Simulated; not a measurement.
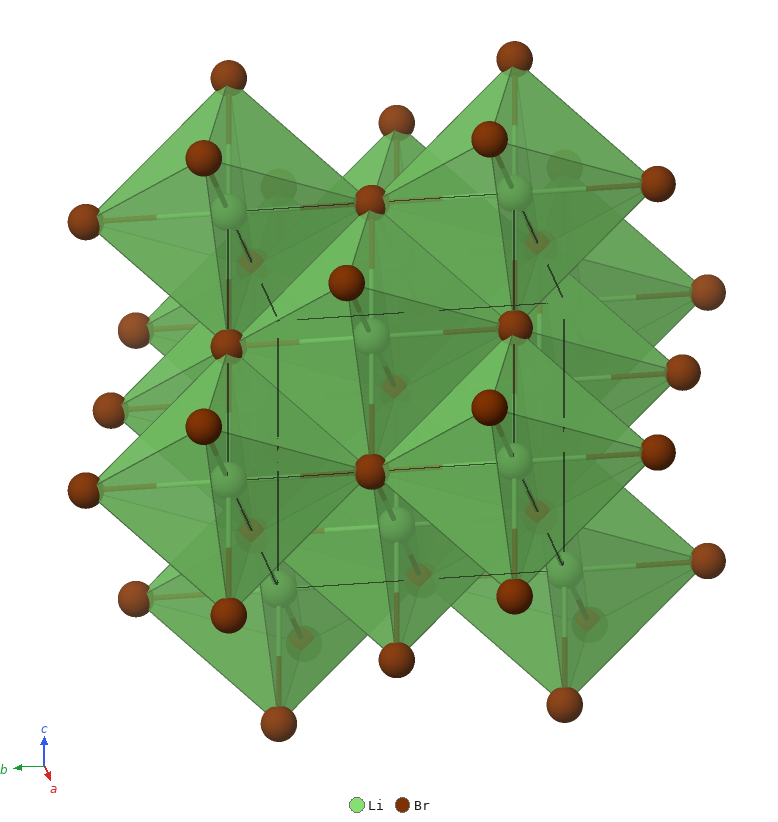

Polyhedral representation of a periodic structure, projected from a general direction. The parallelepiped is the conventional unit cell. A few atoms beyond the faces are included.

LiBr, space group Fm-3m (No. 225), a = 5.48 Å, b = 5.48 Å, c = 5.48 Å, α = 90.00°, β = 90.00°, γ = 90.00°.

Level of theory and settings: unnamed code, DFT, HSE06, plane waves, PAW, a kinetic-energy cutoff of 420 eV, k-points about 0.33 Å⁻¹ apart, no spin polarisation.

**Metal or not?**

An insulator at this level, with a gap of 6.21 eV, indirect, though the smallest direct gap is only 4 meV larger.

**What is the computed pressure?**

The computed pressure is -0.1 GPa, close to zero.

Its origin is a structure type filled with these elements by a generator (whether the compound takes this form wasn't checked). Earlier steps of the study may have refined or changed the cell and positions. It was the input of a calculation with the program.

The HSE06 single point behind this (2 atoms in its input) needed 32 s of wall time on 2 threads of Arm Neoverse V1, with a peak memory of 0.9 GiB. The host was shared, so the time is rough. The program was a development build.
